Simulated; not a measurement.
# What a change does: single-point calculation on Sr₈Ti₈O₂₄

System: Sr₈Ti₈O₂₄ (Pm-3m, 40 atoms in the cell).
Method of run A: DFT, r2SCAN, PAW, plane waves.

The structure was built on a prototype by a generator; it need not be a known phase. Text and figures count atoms from 1; the logs count them from 0 in places.

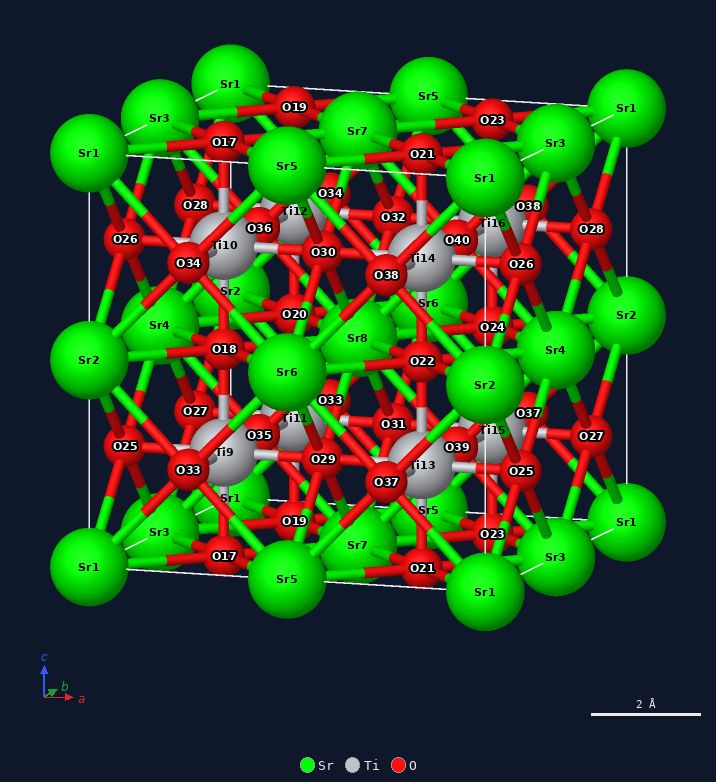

Fig. 1: The input geometry (ball-and-stick view of the cell of the calculation, seen slightly off an axis; atoms are numbered from 1 in the order of the input).

Input, run A:
```yaml
crystal:
  lattice:
    - [7.782821, 0.000000, 0.000000]
    - [0.000000, 7.782821, 0.000000]
    - [0.000000, 0.000000, 7.782821]
  atoms:
    - { symbol: Sr, position: [0.000000, 0.000000, 0.000000] }
    - { symbol: Sr, position: [0.000000, 0.000000, 0.500000] }
    - { symbol: Sr, position: [0.000000, 0.500000, 0.000000] }
    - { symbol: Sr, position: [0.000000, 0.500000, 0.500000] }
    - { symbol: Sr, position: [0.500000, 0.000000, 0.000000] }
    - { symbol: Sr, position: [0.500000, 0.000000, 0.500000] }
    - { symbol: Sr, position: [0.500000, 0.500000, 0.000000] }
    - { symbol: Sr, position: [0.500000, 0.500000, 0.500000] }
    - { symbol: Ti, position: [0.250000, 0.250000, 0.250000] }
    - { symbol: Ti, position: [0.250000, 0.250000, 0.750000] }
    - { symbol: Ti, position: [0.250000, 0.750000, 0.250000] }
    - { symbol: Ti, position: [0.250000, 0.750000, 0.750000] }
    - { symbol: Ti, position: [0.750000, 0.250000, 0.250000] }
    - { symbol: Ti, position: [0.750000, 0.250000, 0.750000] }
    - { symbol: Ti, position: [0.750000, 0.750000, 0.250000] }
    - { symbol: Ti, position: [0.750000, 0.750000, 0.750000] }
    - { symbol: O, position: [0.250000, 0.250000, 0.000000] }
    - { symbol: O, position: [0.250000, 0.250000, 0.500000] }
    - { symbol: O, position: [0.250000, 0.750000, 0.000000] }
    - { symbol: O, position: [0.250000, 0.750000, 0.500000] }
    - { symbol: O, position: [0.750000, 0.250000, 0.000000] }
    - { symbol: O, position: [0.750000, 0.250000, 0.500000] }
    - { symbol: O, position: [0.750000, 0.750000, 0.000000] }
    - { symbol: O, position: [0.750000, 0.750000, 0.500000] }
    - { symbol: O, position: [0.000000, 0.250000, 0.250000] }
    - { symbol: O, position: [0.000000, 0.250000, 0.750000] }
    - { symbol: O, position: [0.000000, 0.750000, 0.250000] }
    - { symbol: O, position: [0.000000, 0.750000, 0.750000] }
    - { symbol: O, position: [0.500000, 0.250000, 0.250000] }
    - { symbol: O, position: [0.500000, 0.250000, 0.750000] }
    - { symbol: O, position: [0.500000, 0.750000, 0.250000] }
    - { symbol: O, position: [0.500000, 0.750000, 0.750000] }
    - { symbol: O, position: [0.250000, 0.000000, 0.250000] }
    - { symbol: O, position: [0.250000, 0.000000, 0.750000] }
    - { symbol: O, position: [0.250000, 0.500000, 0.250000] }
    - { symbol: O, position: [0.250000, 0.500000, 0.750000] }
    - { symbol: O, position: [0.750000, 0.000000, 0.250000] }
    - { symbol: O, position: [0.750000, 0.000000, 0.750000] }
    - { symbol: O, position: [0.750000, 0.500000, 0.250000] }
    - { symbol: O, position: [0.750000, 0.500000, 0.750000] }
  symmetry: { detect: false }
kpoints:
  mp_grid: { grid: [1, 1, 1], shift: [0.25, 0.25, 0.25] }
hamiltonian:
  xc: r2scan
scf:
  occupations: { method: fermi_dirac, width: 0.01 }
output:
  forces: true
  eigenvalues: true
  populations: true
  eigenstates: { kpoints: [[0.25, 0.25, 0.25]], e_range: [-6.0, 6.0], localisation: true }
```

Hardware: 8 CPU threads, shared host.

Output, shortened to warnings, some set-up lines, iterations and results (run A):
```
Basis set: ecut = 500 eV, 11981 PW (Γ), exchange–correlation on 240×240×240 points (64 copies of the dense FFT grid, shifted against one another)
Symmetry: 1 space group operations
k-points: 1
Initial density: superposition of atomic densities (neutral atoms: chi_scale 0, normalization atom), corrected by the library's trained network
[...]
SCF iter   1: F=—  HF=-62196.973104 eV  |F-HF|=—  |Δ(HF+E_count)|=         —  Δρ=1.96e-2  dr2=2.17e0  dr2_τ=2.04e0  ethr=1.77e-3  ⟨swp⟩=7.0  Hψ=879  notcnv=0  defer=5
SCF iter   2: F=—  HF=-62197.877365 eV  |F-HF|=—  |Δ(HF+E_count)|=   9.04e-1  Δρ=8.68e-3  dr2=1.52e-1  dr2_τ=9.90e-2  ethr=6.78e-4  ⟨swp⟩=3.0  Hψ=394  notcnv=0  defer=34
SCF iter   3: F=—  HF=-62197.866769 eV  |F-HF|=—  |Δ(HF+E_count)|=   1.06e-2  Δρ=3.54e-3  dr2=3.08e-2  dr2_τ=3.01e-3  ethr=4.76e-5  ⟨swp⟩=3.0  Hψ=291  notcnv=0  defer=34
SCF iter   4: F=—  HF=-62197.866488 eV  |F-HF|=—  |Δ(HF+E_count)|=   2.81e-4  Δρ=1.18e-3  dr2=3.82e-3  dr2_τ=7.11e-4  ethr=9.62e-6  ⟨swp⟩=2.0  Hψ=250  notcnv=0  defer=34
SCF iter   5: F=—  HF=-62197.866588 eV  |F-HF|=—  |Δ(HF+E_count)|=   1.00e-4  Δρ=2.35e-4  dr2=1.74e-4  dr2_τ=1.67e-5  ethr=1.19e-6  ⟨swp⟩=2.0  Hψ=232  notcnv=0  defer=34
SCF iter   6: F=—  HF=-62197.864457 eV  |F-HF|=—  |Δ(HF+E_count)|=   2.13e-3  Δρ=5.47e-5  dr2=1.51e-5  dr2_τ=1.32e-6  ethr=5.45e-8  ⟨swp⟩=2.0  Hψ=285  notcnv=0  defer=34
SCF iter   7: F=—  HF=-62197.864915 eV  |F-HF|=—  |Δ(HF+E_count)|=   4.59e-4  Δρ=1.74e-5  dr2=1.26e-6  dr2_τ=1.58e-7  ethr=4.72e-9  ⟨swp⟩=2.0  Hψ=298  notcnv=0  defer=34
SCF iter   8: F=—  HF=-62197.864915 eV  |F-HF|=—  |Δ(HF+E_count)|=   1.02e-7  Δρ=7.89e-6  dr2=3.20e-7  dr2_τ=1.94e-8  ethr=3.92e-10  ⟨swp⟩=2.0  Hψ=282  notcnv=0  defer=34
SCF iter   9: F=-62197.864915 eV  HF=-62197.864915 eV  |F-HF|=8.26e-9  |Δ(HF+E_count)|=   2.34e-8  Δρ=1.66e-6  dr2=1.13e-8  dr2_τ=1.61e-9  ethr=3.13e-11  ⟨swp⟩=13.0  Hψ=1026  …
SCF 1 converged in 9 iterations: F = -62197.864915 eV  dr2 = 1.13e-8
NSCF: frozen V_eff on 1 k-points
SCF converged after 9 iterations
Free energy (F): -62197.864915 eV
Harris-Foulkes:  -62197.864915 eV  (|F-HF|=8.26e-9)
Internal energy: -62197.864915 eV  (E = F + TS)
E sigma→0 (E₀):  -62197.864915 eV
Fermi energy:    11.123347 eV
--- Per-component energies (eV) ---
  E_band       = -1881.527967
  E_kinetic    = 8425.720188
  E_local      = -18950.510195  (includes V_loc(G=0)·N_el)
  E_nonlocal   = 2756.500610
  E_hartree    = 6638.061086
  E_xc         = -3856.014311
  E_vxc        = -5078.729694  (∫ρ·V_xc dr)
  E_paw        = -33996.492517  (= ΣΔE_a)
  E_vpaw       = -2623.337624  (= ΣTr[D̂ρ^β])
  E_aug_tail   = 0.026229  (compensation charges beyond the density's cutoff)
  E_vtau       = 312.679474  (kinetic-family band-sum trace: ∫τ·v_τ [+ j·A + Jᵃ·Aᵃ] dr)
  E_ewald      = -23211.193474
  E_core_change = -3.962531  (= ΣΔE_core)
  E_smearing   = -0.000000  (= −TS)
  E_closure    = 0.000000  (closes the sum)
  Σ components = -62197.864915   (vs F -62197.864915, Δ=0.00e0)
--- Forces (eV/Å), atoms counted from 1 ---
  atom   1  Sr     0.00000165     0.00000134     0.00000127
  atom   2  Sr     0.00000126     0.00000126    -0.00000153
  atom   3  Sr     0.00000167    -0.00000145     0.00000031
  atom   4  Sr     0.00000129    -0.00000123    -0.00000043
  atom   5  Sr    -0.00000187     0.00000170     0.00000106
  atom   6  Sr    -0.00000154     0.00000156    -0.00000108
  atom   7  Sr    -0.00000204    -0.00000172     0.00000009
  atom   8  Sr    -0.00000156    -0.00000154    -0.00000018
  atom   9  Ti    -0.00000011    -0.00000023    -0.00000019
  atom  10  Ti     0.00000015     0.00000002     0.00000028
  atom  11  Ti    -0.00000001     0.00000023    -0.00000018
  atom  12  Ti     0.00000008     0.00000002     0.00000011
  atom  13  Ti     0.00000002    -0.00000018    -0.00000005
  atom  14  Ti    -0.00000011    -0.00000004     0.00000019
  atom  15  Ti     0.00000003     0.00000019    -0.00000010
  atom  16  Ti     0.00000007     0.00000006     0.00000004
  atom  17  O     -0.00000001     0.00000013    -0.00000448
  atom  18  O     -0.00000007     0.00000005     0.00000447
  atom  19  O     -0.00000000    -0.00000006    -0.00000279
  atom  20  O     -0.00000003    -0.00000012     0.00000281
  atom  21  O     -0.00000000     0.00000006    -0.00000210
  atom  22  O      0.00000008     0.00000012     0.00000207
  atom  23  O      0.00000002    -0.00000010    -0.00000163
  atom  24  O      0.00000009    -0.00000008     0.00000165
  atom  25  O     -0.00000420     0.00000010     0.00000004
  atom  26  O     -0.00000184     0.00000005    -0.00000009
  atom  27  O     -0.00000635    -0.00000005     0.00000005
  atom  28  O     -0.00000522    -0.00000011    -0.00000006
[...]
```

Run B used a changed input.

The two runs side by side:

| quantity | run A | run B |
| --- | --- | --- |
| outcome | converged | converged |
| free energy per atom (eV) | −1554.9466 | −1551.2476 |
| largest force (eV/Å) | 0.000 | 0.000 |
| SCF iterations | 9 | 18 |
| irreducible k-points | 1 | 1 |
| plane waves at Γ | 11981 | 9171 |
| wall time (shared host) | 4.5 s | 14 s |

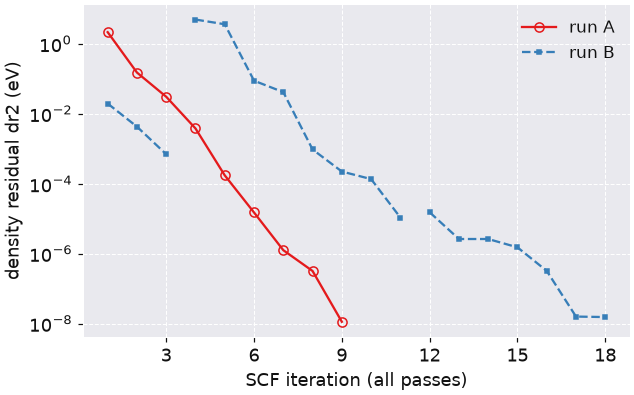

Fig. 2: Convergence of the two runs: density residual dr2 against the SCF iteration. A break in a curve parts two SCF passes. Run A takes 9 iterations in all, and run B takes 18.

What was changed in the input?

The change (lines with − go, lines with + come):
```diff
-  xc: r2scan
+  xc: hse06
```

The total energies belong to different methods, so their difference says nothing on which is more stable or more accurate. The functional changes from r2SCAN to HSE06. The SCF takes 18 iterations against 9. The default cutoff goes from 500 to 420 eV with the change. The plane waves at Γ go from 11981 to 9171.

Output, shortened to warnings, some set-up lines, iterations and results (run B):
```
Basis set: ecut = 420 eV, 9171 PW (Γ), exchange–correlation on 108×108×108 points (8 copies of the dense FFT grid, shifted against one another)
Symmetry: 1 space group operations
k-points: 1
Initial density: superposition of atomic densities (neutral atoms: chi_scale 0, normalization atom), corrected by the library's trained network
[...]
SCF iter   1: F=—  HF=-62035.739787 eV  |F-HF|=—  |Δ(HF+E_count)|=         —  Δρ=2.89e-3  dr2=1.97e-2  ethr=1.77e-3  ⟨swp⟩=10.0  Hψ=889  notcnv=0
SCF iter   2: F=—  HF=-62035.749211 eV  |F-HF|=—  |Δ(HF+E_count)|=   9.42e-3  Δρ=1.35e-3  dr2=4.30e-3  ethr=6.17e-6  ⟨swp⟩=10.0  Hψ=752  notcnv=0
SCF iter   3: F=-62035.749516 eV  HF=-62035.750015 eV  |F-HF|=4.99e-4  |Δ(HF+E_count)|=   8.04e-4  Δρ=4.54e-4  dr2=6.98e-4  ethr=1.34e-6  ⟨swp⟩=4.0  Hψ=490  notcnv=0
SCF 1 stopped early in 3 iterations: F = -62035.749516 eV  dr2 = 6.98e-4
SCF iter   1: F=—  HF=-62051.033358 eV  |F-HF|=—  |Δ(HF+E_count)|=         —  Δρ=2.68e-2  dr2=4.98e0  ethr=2.18e-6  ⟨swp⟩=12.0  Hψ=1036  notcnv=0
[... 11 lines ...]
SCF iter   4: F=—  HF=-62049.902137 eV  |F-HF|=—  |Δ(HF+E_count)|=   2.48e-7  Δρ=1.19e-5  dr2=1.52e-6  ethr=5.40e-10  ⟨swp⟩=4.0  Hψ=481  notcnv=0
SCF iter   5: F=—  HF=-62049.902137 eV  |F-HF|=—  |Δ(HF+E_count)|=   2.76e-7  Δρ=5.17e-6  dr2=3.22e-7  ethr=4.51e-10  ⟨swp⟩=2.0  Hψ=360  notcnv=0
SCF iter   6: F=—  HF=-62049.902137 eV  |F-HF|=—  |Δ(HF+E_count)|=   5.05e-8  Δρ=1.09e-6  dr2=1.59e-8  ethr=7.74e-11  ⟨swp⟩=4.0  Hψ=429  notcnv=0
SCF iter   7: F=-62049.902137 eV  HF=-62049.902137 eV  |F-HF|=1.36e-8  |Δ(HF+E_count)|=   9.87e-8  Δρ=1.77e-6  dr2=1.54e-8  ethr=6.73e-12 (applied; sched 3.11e-12)  ⟨swp⟩=5.0 …
SCF 3 converged in 7 iterations: F = -62049.902137 eV  dr2 = 1.54e-8
  Residual-converged pass: ⟨swp⟩=3.0  Hψ=363  notcnv=0  max |occ|·‖R‖ = 1.9e-6 eV (tolerance 2.0e-6 eV)  dr2=1.54e-8  dr2_onsite=1.15e-9  max |Δocc| = 0.0e0
hybrid outer 2: dexx = +6.703e-6 eV, tail = 9.05e-8 eV, Δε = 1.57e-3 eV (about 2.91e-5 eV left of the loop's levels), ΔF = 9.09e-4 eV/Å (tail 4.10e-4)
NSCF: frozen V_eff on 1 k-points
hybrid SCF converged: 2 outer / 15 inner (+3 warm-up), last move |dexx| = 6.70e-6 eV, tail = 9.05e-8 eV
Stability not checked: this state was not tested for a lower state beside it, because the functional holds exact exchange (a hybrid, or Hartree-Fock), whose exchange loop this test does not read (fock_operator; see scf.lower_state_search)
Free energy (F): -62049.902137 eV
Harris-Foulkes:  -62049.902137 eV  (|F-HF|=1.36e-8)
Internal energy: -62049.902137 eV  (E = F + TS)
E sigma→0 (E₀):  -62049.902137 eV
Fermi energy:    11.001621 eV
--- Per-component energies (eV) ---
  E_band       = -2281.672645
  E_kinetic    = 8413.181624
  E_local      = -18869.131455  (includes V_loc(G=0)·N_el)
  E_nonlocal   = 2728.390744
  E_hartree    = 6590.024670
  E_xc         = -3189.015177
  E_vxc        = -3653.299637  (∫ρ·V_xc dr)
  E_exx        = -975.280694  (= α·E_x^exact, valence–valence)
  E_paw        = -33531.947394  (= ΣΔE_a)
  E_vpaw       = -2130.363760  (= ΣTr[D̂ρ^β])
  E_aug_tail   = 0.060482  (compensation charges beyond the density's cutoff)
  E_ewald      = -23211.193474
  E_core_change = -4.991463  (= ΣΔE_core)
  E_smearing   = -0.000000  (= −TS)
  E_closure    = -0.000000  (closes the sum)
  Σ components = -62049.902137   (vs F -62049.902137, Δ=-7.28e-12)
--- Forces (eV/Å), atoms counted from 1 ---
  atom   1  Sr    -0.00000610     0.00000318    -0.00000528
  atom   2  Sr    -0.00000855     0.00000728     0.00000530
  atom   3  Sr     0.00000008    -0.00000261    -0.00000130
  atom   4  Sr    -0.00000235    -0.00000539     0.00000151
  atom   5  Sr     0.00000621    -0.00000008    -0.00000283
  atom   6  Sr     0.00000764     0.00000355     0.00000277
  atom   7  Sr     0.00000077     0.00000164     0.00000024
  atom   8  Sr     0.00000305    -0.00000283     0.00000024
  atom   9  Ti    -0.00001182     0.00004066     0.00001755
  atom  10  Ti    -0.00001926    -0.00000998    -0.00001756
  atom  11  Ti    -0.00000340    -0.00004034    -0.00002762
  atom  12  Ti     0.00000463     0.00000126     0.00001684
  atom  13  Ti     0.00000215    -0.00000963     0.00000311
  atom  14  Ti     0.00002773    -0.00001194    -0.00001246
  atom  15  Ti     0.00000092     0.00001795     0.00000921
  atom  16  Ti    -0.00000411     0.00000752    -0.00001031
  atom  17  O      0.00000305    -0.00000011     0.00003856
  atom  18  O      0.00000142    -0.00000000    -0.00003972
[...]
```

For both runs: The k-point mesh may be coarse for a cell of this size, so the results may not be converged.
